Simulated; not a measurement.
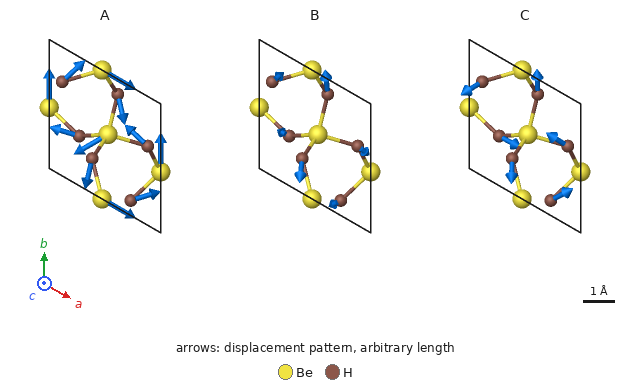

Modes of a crystal of BeH₂ (a generated structure), space group P3₁21 (No. 152), at the zone centre (one member of each degenerate set). The blue arrows give the relative displacements of the atoms. The picture is a ball-and-stick view of the cell of the calculation, seen along the c axis.

These are results of an electronic-structure code, DFT PBE, scalar-relativistic, plane waves, PAW, not measurements.

Frequencies are those without the non-analytic (LO–TO) term.

Give the symmetry species and the selection rules of each.

A is A₁, Raman-active by symmetry (331 cm⁻¹). B is E, infrared- and Raman-active by symmetry (2061 cm⁻¹). C is A₂, infrared-active by symmetry (1976 cm⁻¹).

Timing: the PBE phonon run behind this took 3.8 min (wall time) on one thread of Intel Xeon Platinum 8488C (Sapphire Rapids), with a peak memory of 0.77 GiB. The host was shared with other jobs. The program was a development build.
